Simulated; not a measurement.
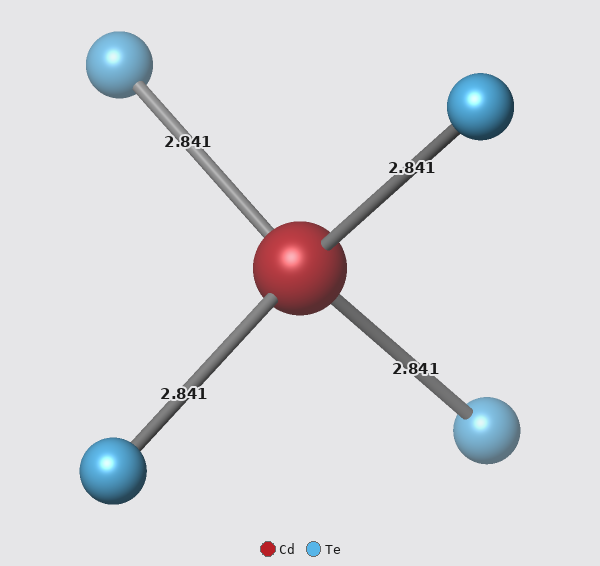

The surroundings of site Cd1 (at 0.000, 0.000, 0.000) in CdTe in space group F-43m, with bond lengths in Å.

Source of the atomic positions: the input geometry of an electronic-structure calculation (not necessarily at equilibrium); the starting structure was generated, so it need not be a known form of this composition.

```
CELL_PARAMETERS angstrom
6.55991 0.00000 0.00000
0.00000 6.55991 0.00000
0.00000 0.00000 6.55991
ATOMIC_POSITIONS crystal
Cd 0.00000 0.00000 0.00000
Te 0.25000 0.25000 0.75000
Cd 0.00000 0.50000 0.50000
Te 0.25000 0.75000 0.25000
Cd 0.50000 0.00000 0.50000
Te 0.75000 0.25000 0.25000
Cd 0.50000 0.50000 0.00000
Te 0.75000 0.75000 0.75000
```

Bond valence s = exp((R0 − d)/b), R0 fitted to published crystal structures with b = 0.37 Å; R0 in Å: Cd2+–Te 2.556.

Question: Calculate the bond-valence sum of Cd1 from the bonds drawn.

Answer: 4 × 0.463 = 1.85 v.u., against a formal valence of 2: underbonded (bonds long for this ion) by 0.15.

Question: And over the whole structure?

Answer:
```csv
site,"x, y, z",formal valence,bond-valence sum,difference
Cd1,"0.000, 0.000, 0.000",+2,1.85,-0.15
Te1,"0.250, 0.250, 0.750",−2,1.85,-0.15
```

These sums include all anions within 5 Å. The global instability index (root mean square of the differences over all atoms) is 0.15 v.u.: moderate strain, common in real structures. The cell was not relaxed for this table, and a volume that is off by a few per cent shifts all sums together.

Cost: the PBE single point behind this (2 atoms in its input) took 1.4 s (wall time) on 4 threads of Arm Neoverse N1, with a peak memory of 0.36 GiB. Launch command: `dft run input.yaml --threads 4 --pin off --max-ram 3686MiB --backend cpu --events-out ev --progress --plain --runs-dir out`. The host was shared, and the program was a development build.
